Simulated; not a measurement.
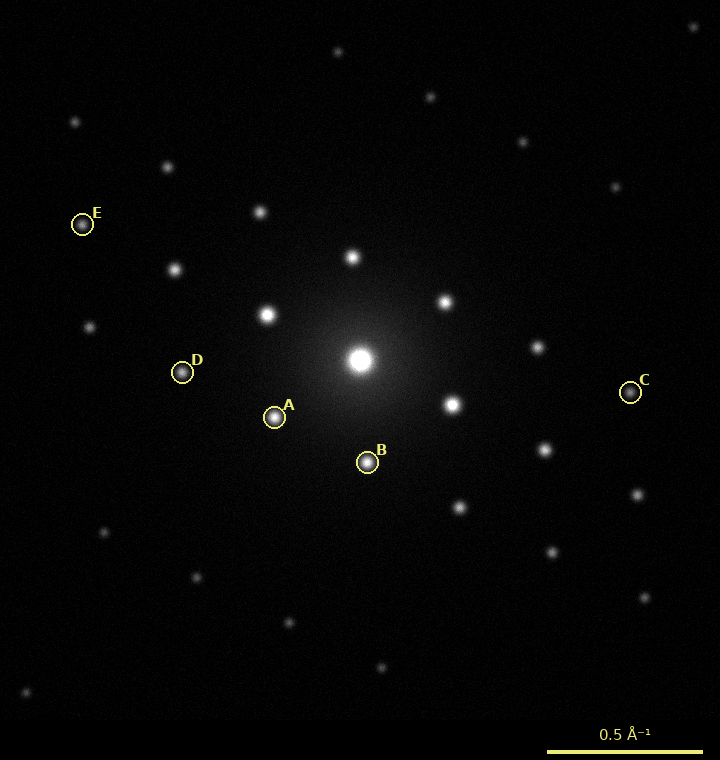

Computed electron diffraction pattern, 100 kV, single scattering only, B = 0.5 Å². The zone axis points towards the electron source and the pattern is seen from the source side.

Crystal: La, space group P6/mmm (No. 191), a = 6.022 Å, c = 3.690 Å (hexagonal axes). Structure: the input geometry of an electronic-structure calculation (not necessarily at equilibrium); the starting structure was generated, so it need not be a known form of this composition.

```
La
1.0
     6.02163    0.00000    0.00000
    -3.01082    5.21489    0.00000
     0.00000    0.00000    3.69020
La
3
Direct
  0.00000 0.00000 0.00000
  0.33333 0.66667 0.50000
  0.66667 0.33333 0.50000
```

Spot A is indexed -1 1 1 and spot B 0 -1 1.

> Give hkl for C, D, E.

C = −3A + 2B = 3 -5 -1 (d = 1.138 Å). D = 2A − B = -2 3 1 (d = 1.739 Å). E = 3A − 3B = -3 6 0 (d = 1.004 Å).

> Find the zone axis.

The cross product of A and B is parallel to [211]; every spot obeys hu + kv + lw = 0.

Timing: the calculation behind this (3 atoms in its input) took 1.9 s on 2 threads (processor not recorded). The program was a development build.
